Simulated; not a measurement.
**What a change does: geometry relaxation on Cu**

System: Cu (P6₃/mmc, 2 atoms in the cell).
Method of run A: DFT, PBE, PAW with the program's earlier generated frozen-core files (soft_1), scalar-relativistic, PAW set soft_1, no spin polarisation.

The structure was built on a prototype by a generator; it need not be a known phase. Text and figures count atoms from 1; the logs count them from 0 in places.

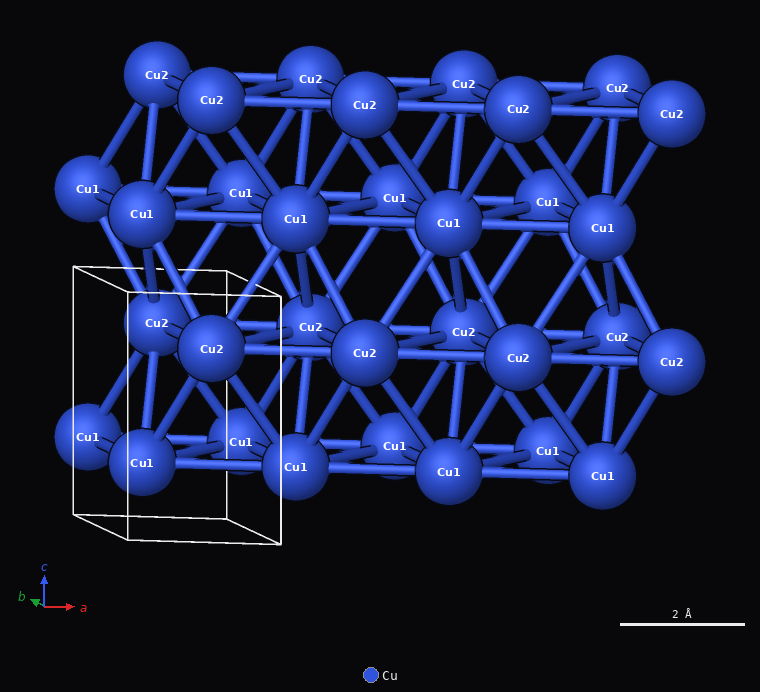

Fig. 1: The structure as given in the input (ball-and-stick view of the cell of the calculation, repeated 4 × 2 × 2, seen slightly off an axis; atoms are numbered from 1 in the order of the input).

## The input, run A
```yaml
crystal:
  lattice:
    - [2.5123336524, 0.0, 0.0]
    - [-1.2561668262, 2.1757447658, 0.0]
    - [0.0, 0.0, 4.0699805169]
  atoms:
    - { symbol: Cu, position: [0.3333333333, 0.6666666667, 0.25] }
    - { symbol: Cu, position: [0.6666666667, 0.3333333333, 0.75] }
kpoints:
  mp_grid: { grid: [17, 17, 9] }
scf:
  occupations: { method: fermi_dirac, width: 0.03 }
hamiltonian:
  xc: pbe
  pseudopotentials: { kind: paw, paw: { folder: soft_1 } }
output:
  forces: true
  stress: true
  write_density: true
  write_potential: true
  elf: true
  volumetric_format: npy
relax:
  f_tol: 0.005
  max_steps: 80
  cell: {}
```

Launched with:
```bash
dft run input.yaml --threads 1 --pin off --max-ram 2048MiB --backend cpu --events-out ev --progress --plain --runs-dir out
```

Hardware: 1 thread of Arm Neoverse V1, 24 GiB of memory available, shared host.

## Output, shortened to warnings, some set-up lines, iterations and results (run A)
```
Basis set: ecut = 420 eV, 415 PW (Γ), exchange–correlation on 36×36×60 points (8 copies of the dense FFT grid, shifted against one another)
Symmetry: 24 space group operations
k-points: 165 of 2601
Initial density: superposition of atomic densities (chi_scale 0.1, normalization cell)
[...]
SCF iter   1: F=—  HF=-13252.178028 eV  |F-HF|=—  |Δ(HF+E_count)|=         —  Δρ=2.76e-1  dr2=1.00e1  ethr=3.10e-3  ⟨swp⟩=4.5  Hψ=13741  notcnv=0
SCF iter   2: F=—  HF=-13250.748940 eV  |F-HF|=—  |Δ(HF+E_count)|=    1.43e0  Δρ=1.23e-1  dr2=2.23e0  ethr=3.10e-3  ⟨swp⟩=2.0  Hψ=7390  notcnv=0  defer=20
SCF iter   3: F=—  HF=-13250.326097 eV  |F-HF|=—  |Δ(HF+E_count)|=   4.23e-1  Δρ=3.62e-2  dr2=1.90e-1  ethr=3.10e-3  ⟨swp⟩=2.0  Hψ=5381  notcnv=0  defer=20
SCF iter   4: F=—  HF=-13250.287152 eV  |F-HF|=—  |Δ(HF+E_count)|=   3.89e-2  Δρ=2.82e-3  dr2=7.03e-4  ethr=5.01e-4  ⟨swp⟩=2.1  Hψ=6102  notcnv=0  defer=22
SCF iter   5: F=—  HF=-13250.290199 eV  |F-HF|=—  |Δ(HF+E_count)|=   3.05e-3  Δρ=6.69e-4  dr2=5.56e-5  ethr=1.85e-6  ⟨swp⟩=2.2  Hψ=7070  notcnv=0  defer=22
[... 39 lines ...]
SCF iter   4: F=—  HF=-13250.351879 eV  |F-HF|=—  |Δ(HF+E_count)|=   2.54e-6  Δρ=3.10e-5  dr2=8.24e-9  ethr=2.04e-9  ⟨swp⟩=2.0  Hψ=5431  notcnv=0
SCF iter   5: F=—  HF=-13250.351880 eV  |F-HF|=—  |Δ(HF+E_count)|=   5.94e-7  Δρ=4.17e-6  dr2=2.24e-9  ethr=2.17e-11  ⟨swp⟩=2.3  Hψ=6469  notcnv=0
SCF iter   6: F=-13250.351880 eV  HF=-13250.351880 eV  |F-HF|=1.82e-12  |Δ(HF+E_count)|=   1.12e-9  Δρ=2.45e-7  dr2=1.01e-11  ethr=1.00e-12  ⟨swp⟩=3.6  Hψ=16890  notcnv=0
SCF 6 converged in 6 iterations: F = -13250.351880 eV  dr2 = 1.01e-11
relax step   6: F+E_penalty+E_count = -13250.35187958 eV  Δ(F+E_penalty+E_count) = -1.030e-3 eV  max|allowed force component| = 8.095e-18 eV/Å  Δτ_max = 0.0000 Å  P = -0.044 …
basis re-selected at this cell: Δ(F+E_penalty+E_count) = -1.030e-3 eV, ΔP = -0.050 GPa vs the last step (what re-selecting the basis moved, of the pressure what is left beyond the Pulay correction that the steps carried, after the strain that the cell walked since its last selection, with what the …
SCF converged after 6 iterations
Free energy (F): -13250.351880 eV
Harris-Foulkes:  -13250.351880 eV  (|F-HF|=1.82e-12)
Internal energy: -13250.349771 eV  (E = F + TS)
E sigma→0 (E₀):  -13250.350825 eV
Entropy (-TS):   -0.002108 eV (-1.054 meV/atom)
Fermi energy:    16.117946 eV
--- Per-component energies (eV) ---
  E_band       = -743.259408
  E_kinetic    = 523.061258
  E_local      = -9055.938141  (includes V_loc(G=0)·N_el)
  E_nonlocal   = 1779.789965
  E_hartree    = 3835.171287
  E_xc         = -137.813868
  E_vxc        = -177.942837  (∫ρ·V_xc dr)
  E_paw        = -3629.883761  (= ΣΔE_a)
  E_vpaw       = -1482.574206  (= ΣTr[D̂ρ^β])
  E_aug_tail   = 0.001681  (compensation charges beyond the density's cutoff)
  E_ewald      = -6564.738192
  E_smearing   = -0.002108  (= −TS)
  E_closure    = 0.000000  (closes the sum)
  Σ components = -13250.351880   (vs F -13250.351880, Δ=0.00e0)
--- Forces (eV/Å), atoms counted from 1 ---
  atom   1  Cu    -0.00000000     0.00000000     0.00000000
  atom   2  Cu     0.00000000    -0.00000000     0.00000000
  max |Σ_I F_I| component: 2.31e-18 eV/Å
--- Stress (GPa, compression-positive) ---
       -0.043264      -0.000000      -0.000000
       -0.000000      -0.043264      -0.000000
       -0.000000      -0.000000      -0.044279
  P = ⅓ Tr σ = -0.0436 GPa (-0.436 kbar)
--- Relaxed structure (5 steps of the walk, 5 accepted, 1 SCFs on fresh bases) ---
  F+E_penalty+E_count = -13250.35187958 eV   max|allowed force component| = 8.095e-18 eV/Å   (the final SCF, on the basis selected at the relaxed cell)
  cell:  # Å, volume = 23.9221 Å³
    - [2.556275564484353, -3.4586876741088527e-34, 5.734611687641622e-35]
    - [-1.2781377822421764, 2.213799577916855, 2.259465304602942e-18]
    - [9.290070933923434e-35, 4.2265894019268224e-18, 4.227213016827098]
  atoms:
    - { symbol: Cu, position: [0.33333333333333337, 0.6666666666666667, 0.25] }
    - { symbol: Cu, position: [0.6666666666666666, 0.33333333333333337, 0.7500000000000001] }
```

The input of run B differs as follows (lines with − go, lines with + come):
```diff
-  mp_grid: { grid: [17, 17, 9] }
+  mp_grid: { grid: [11, 11, 6] }
+basis:
+  ecutwfc: "300 eV"
```

How does run B compare with run A?

The free energy of run B is 152.0 meV per atom higher, the joint effect of these numerical settings. The volume per atom goes from 11.96 to 12.12 Å³. The SCF takes 143 iterations over all geometry steps against 37. The irreducible k-points go from 165 to 64.

## Output, shortened to warnings, some set-up lines, iterations and results (run B)
```
Warning: basis.ecutwfc = 300 eV is below the records' recommended 420 eV, and the density's cutoff is lower with it unless basis.ecutrho_ratio is high enough to keep the records' density cutoff: compare with a run at a higher cutoff
Basis set: ecut = 300 eV, 263 PW (Γ), exchange–correlation on 30×30×48 points (8 copies of the dense FFT grid, shifted against one another)
Symmetry: 24 space group operations
k-points: 64 of 726
Initial density: superposition of atomic densities (chi_scale 0.1, normalization cell)
[...]
SCF iter   1: F=—  HF=-13251.936286 eV  |F-HF|=—  |Δ(HF+E_count)|=         —  Δρ=2.77e-1  dr2=1.01e1  ethr=3.10e-3  ⟨swp⟩=4.0  Hψ=5228  notcnv=0
SCF iter   2: F=—  HF=-13250.317283 eV  |F-HF|=—  |Δ(HF+E_count)|=    1.62e0  Δρ=1.09e-1  dr2=1.81e0  ethr=3.10e-3  ⟨swp⟩=2.1  Hψ=2901  notcnv=0  defer=7
SCF iter   3: F=—  HF=-13249.967733 eV  |F-HF|=—  |Δ(HF+E_count)|=   3.50e-1  Δρ=1.97e-2  dr2=6.52e-2  ethr=3.10e-3  ⟨swp⟩=2.1  Hψ=2236  notcnv=0  defer=7
SCF iter   4: F=—  HF=-13249.955853 eV  |F-HF|=—  |Δ(HF+E_count)|=   1.19e-2  Δρ=1.44e-3  dr2=1.20e-4  ethr=1.72e-4  ⟨swp⟩=2.0  Hψ=2268  notcnv=0  defer=7
SCF iter   5: F=—  HF=-13249.956204 eV  |F-HF|=—  |Δ(HF+E_count)|=   3.51e-4  Δρ=1.80e-4  dr2=4.49e-6  ethr=3.16e-7  ⟨swp⟩=2.0  Hψ=2516  notcnv=0  defer=7
[... 177 lines ...]
SCF iter   6: F=-13250.047866 eV  HF=-13250.047866 eV  |F-HF|=7.28e-12  |Δ(HF+E_count)|=  3.64e-12  Δρ=1.55e-9  dr2=1.83e-16  ethr=1.00e-12  ⟨swp⟩=1.0  Hψ=1472  notcnv=0
SCF iter   7: F=-13250.047866 eV  HF=-13250.047866 eV  |F-HF|=1.82e-12  |Δ(HF+E_count)|=  3.64e-12  Δρ=1.29e-10  dr2=2.95e-18  ethr=1.00e-12  ⟨swp⟩=1.0  Hψ=1472  notcnv=0
SCF iter   8: F=-13250.047866 eV  HF=-13250.047866 eV  |F-HF|=0.00e0  |Δ(HF+E_count)|=  1.82e-12  Δρ=1.72e-11  dr2=5.15e-20  ethr=1.00e-12  ⟨swp⟩=1.0  Hψ=3200  notcnv=0
SCF 22 converged in 8 iterations: F = -13250.047866 eV  dr2 = 5.15e-20
relax step  22: F+E_penalty+E_count = -13250.04786570 eV  Δ(F+E_penalty+E_count) = -5.490e-4 eV  max|allowed force component| = 1.850e-17 eV/Å  Δτ_max = 0.0000 Å  P = -0.001 …
basis re-selected at this cell: Δ(F+E_penalty+E_count) = -5.490e-4 eV, ΔP = -0.001 GPa vs the last step (what re-selecting the basis moved, of the pressure what is left beyond the Pulay correction that the steps carried, after the strain that the cell walked since its last selection, with what the …
SCF converged after 8 iterations
Free energy (F): -13250.047866 eV
Harris-Foulkes:  -13250.047866 eV  (|F-HF|=0.00e0)
Internal energy: -13250.044691 eV  (E = F + TS)
E sigma→0 (E₀):  -13250.046278 eV
Entropy (-TS):   -0.003175 eV (-1.588 meV/atom)
Fermi energy:    15.857055 eV
--- Per-component energies (eV) ---
  E_band       = -755.724553
  E_kinetic    = 520.785915
  E_local      = -9120.141405  (includes V_loc(G=0)·N_el)
  E_nonlocal   = 1801.302204
  E_hartree    = 3868.096824
  E_xc         = -136.758814
  E_vxc        = -176.546883  (∫ρ·V_xc dr)
  E_paw        = -3647.163472  (= ΣΔE_a)
  E_vpaw       = -1517.295610  (= ΣTr[D̂ρ^β])
  E_aug_tail   = -0.022421  (compensation charges beyond the density's cutoff)
  E_ewald      = -6536.143522
  E_smearing   = -0.003175  (= −TS)
  E_closure    = 0.000000  (closes the sum)
  Σ components = -13250.047866   (vs F -13250.047866, Δ=0.00e0)
--- Forces (eV/Å), atoms counted from 1 ---
  atom   1  Cu    -0.00000000    -0.00000000    -0.00000000
  atom   2  Cu    -0.00000000     0.00000000     0.00000000
  max |Σ_I F_I| component: 6.94e-18 eV/Å
--- Stress (GPa, compression-positive) ---
       -0.024803      -0.000000      -0.000000
       -0.000000      -0.024803      -0.000000
       -0.000000      -0.000000       0.046129
  P = ⅓ Tr σ = -0.0012 GPa (-0.012 kbar)
--- Relaxed structure (15 steps of the walk, 15 accepted, 7 SCFs on fresh bases) ---
  F+E_penalty+E_count = -13250.04786570 eV   max|allowed force component| = 1.850e-17 eV/Å   (the final SCF, on the basis selected at the relaxed cell)
  cell:  # Å, volume = 24.2370 Å³
    - [2.5657641150111337, -3.213264214539316e-32, 1.6056912725396537e-33]
    - [-1.2828820575055668, 2.2220169037181394, 2.6490985210973357e-18]
    - [2.6012198614985614e-33, 4.955443091389988e-18, 4.251231147425093]
  atoms:
    - { symbol: Cu, position: [0.33333333333333337, 0.6666666666666667, 0.25] }
    - { symbol: Cu, position: [0.6666666666666667, 0.33333333333333337, 0.75] }
```

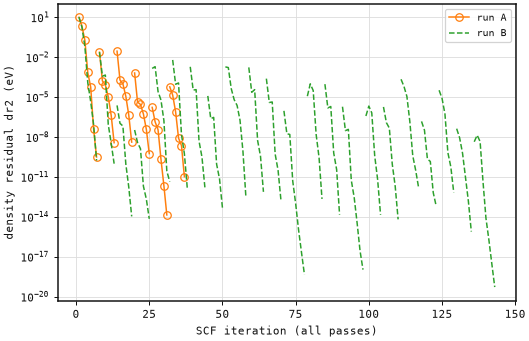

Fig. 2: Convergence of the two runs: density residual dr2 against the SCF iteration. A break in a curve parts two SCF passes. Run A takes 37 iterations in all, and run B takes 143.

## The two runs side by side

```csv
quantity,run A,run B
outcome,converged,converged
free energy per atom (eV),−6625.1759,−6625.0239
"energy per atom, smearing taken to zero (eV)",−6625.1754,−6625.0231
pressure (GPa),−0.04,0.00
volume per atom (Å³),11.96,12.12
largest force (eV/Å),0.000,0.000
SCF iterations,37,143
irreducible k-points,165,64
wall time (shared host),28 s,30 s
```

For run B: These settings are looser than, or depart from, a standard set-up, so the numbers are not reference values for this system. Warnings: the cutoff is below the recommended one.
